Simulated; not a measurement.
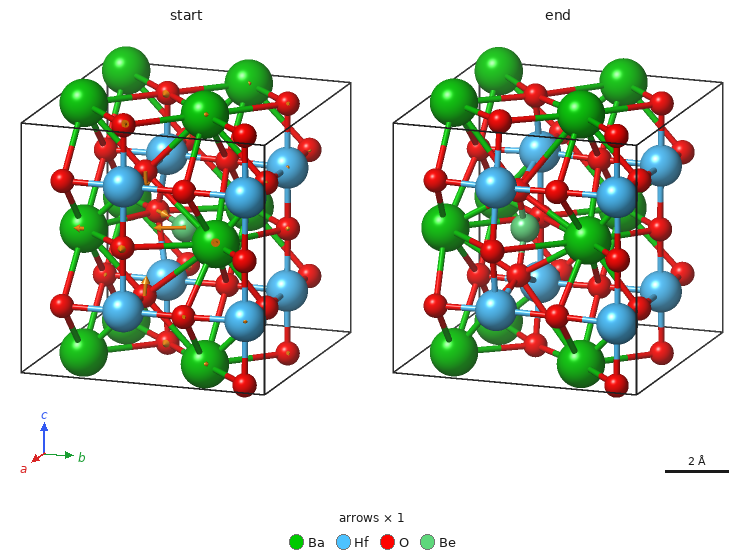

The structure of a defect cell of composition Ba8Hf8O24Be (cell charge +2) before (left) and after (right) a relaxation, at one scale. The orange arrows give the displacements, at their true length.

Style: ball-and-stick. Shown: the cell of the calculation (origin shifted), slightly off an axis.

Theory: DFT, PBEsol, PAW, plane waves. (plane-wave cutoff 420 eV; k-point mesh 1 × 1 × 1; mesh shifted by (0.25, 0.25, 0.25); no spin polarisation; atoms relaxed in a fixed cell; force threshold 0.03 eV/Å; at most 80 steps)

> Summarise the run.

The energy falls by 8.606 eV per cell of the calculation in 11 geometry steps. Largest force component: 5.1 eV/Å at the start, 0.019 eV/Å at the end. The Be atom moves most: 1.06 Å along [1 −3 0]. By element the largest moves are Be 1.06 Å, O 0.67 Å, Ba 0.40 Å, Hf 0.12 Å. The cell stays as it was. Near-neighbour distances that change, for instance: Be–O 2.565 → 1.553 Å, Ba–O 4.337 → 3.373 Å, Be–O 2.496 → 1.553 Å, Ba–Be 3.288 → 2.562 Å. New near contacts form: Ba–O (4.34 → 3.37 Å), Be–O (2.50 → 1.55 Å), Be–O (2.56 → 1.55 Å). Bond angles that change, for instance: Hf–O–Hf 178.8° → 144.1°, Hf–O–Hf 177.3° → 143.7°, Hf–O–Hf 143.3° → 175.8°. Cost: 24 s on 8 threads of AMD EPYC 9R45 96-Core Processor, peak memory 1.3 GiB.

Limits of the set-up: the periodic images lie only 8.3 Å apart, so the values are limited by the cell's size; the cell is charged, on a uniform background, and energies carry no finite-size correction.
